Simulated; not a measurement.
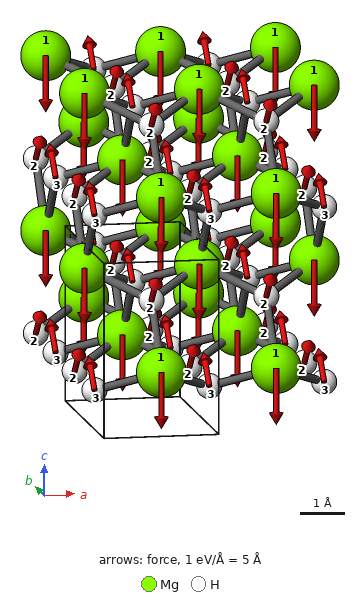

Starting geometry of a crystal of MgH2 (a generated structure, set up in Imm2) (coarse preliminary run) with the computed forces as red arrows. Style: ball-and-stick. Shown: the conventional cell (2 times the calculation's cell), repeated 2 × 2 × 2 with one cell outlined, slightly off an axis. Lengths and directions refer to the drawn axes.

Method: DFT PBE, scalar-relativistic, plane waves, PAW.

The input:
```yaml
crystal:
  lattice:
    - [-1.34808434, 2.37615777, 2.05213045]
    - [1.34808434, -2.37615777, 2.05213045]
    - [1.34808434, 2.37615777, -2.05213045]
  atoms:
    - { symbol: Mg, position: [0.36561842, 0.86561842, 0.5] }
    - { symbol: H, position: [0.97895688, 0.22392347, 0.75503341] }
    - { symbol: H, position: [0.46889005, 0.22392347, 0.24496659] }
basis:
  ecutwfc: 420
kpoints:
  mp_grid: { grid: [8, 8, 8] }
hamiltonian:
  xc: pbe
scf:
  occupations: { method: gaussian, width: 0.1 }
  lower_state_search: "off"
output:
  forces: true
  stress: true
  eigenvalues: true
relax:
  adjacent_minimum: "off"
  f_tol: 0.04
  max_steps: 70
  cell: { stress_tol: 0.4 }
```

Command:
```bash
dft run input.yaml --threads 1 --pin off --max-ram 2560MiB --backend cpu --events-out ev --progress --plain --runs-dir out
```

Q: Is this structure relaxed? If not, where do the atoms go?

A: It isn't relaxed: the largest force vector, on Mg1, is 0.27 eV/Å. The atoms end up moving mostly along the starting forces (cosine between the two patterns 0.90). The largest move relative to the cell is that of Mg1, 0.32 Å along −c. By element the largest moves are Mg 0.32 Å, H 0.16 Å. Cell: a 2.696 → 3.332 Å (+23.6 %), b 4.752 → 4.758 Å (+0.1 %), c 4.104 → 3.392 Å (−17.4 %). Volume +2.2 %. Near-neighbour distances that change, for instance: Mg1–H2 2.899 → 2.069 Å, Mg1–Mg1 2.696 → 3.332 Å, Mg1–H2 (another image) 1.874 → 2.049 Å, Mg1–H2 (another image) 1.906 → 2.069 Å. New near contacts form: Mg1–H2 (2.90 → 2.07 Å), Mg1–H3 (2.90 → 2.07 Å). Bond angles that change, for instance: H2–Mg1–H3 143.8° → 180.0°, Mg1–H3–Mg1 129.4° → 109.5°, H2–Mg1–H2 129.4° → 109.5°. The space group (tolerance 0.01 Å) goes from Imm2 (No. 44) to Immm (No. 71). After 10 accepted moves (13 points after the start) the energy has fallen by 0.251 eV per cell of the calculation. Largest force component: 0.27 eV/Å at the start, 0.0018 eV/Å at the end. The pressure goes from 10.81 to 0.01 GPa. The line search rejected the trial step at point 6 of the run, counted from 0. The SCF was repeated twice at an unchanged geometry on a basis and grid sized afresh for the cell, which shifted the energy by 10.5 meV per cell of the calculation at most. The run took 45 s on 1 thread of Arm Neoverse V1 (shared host), peak memory 0.3 GiB.
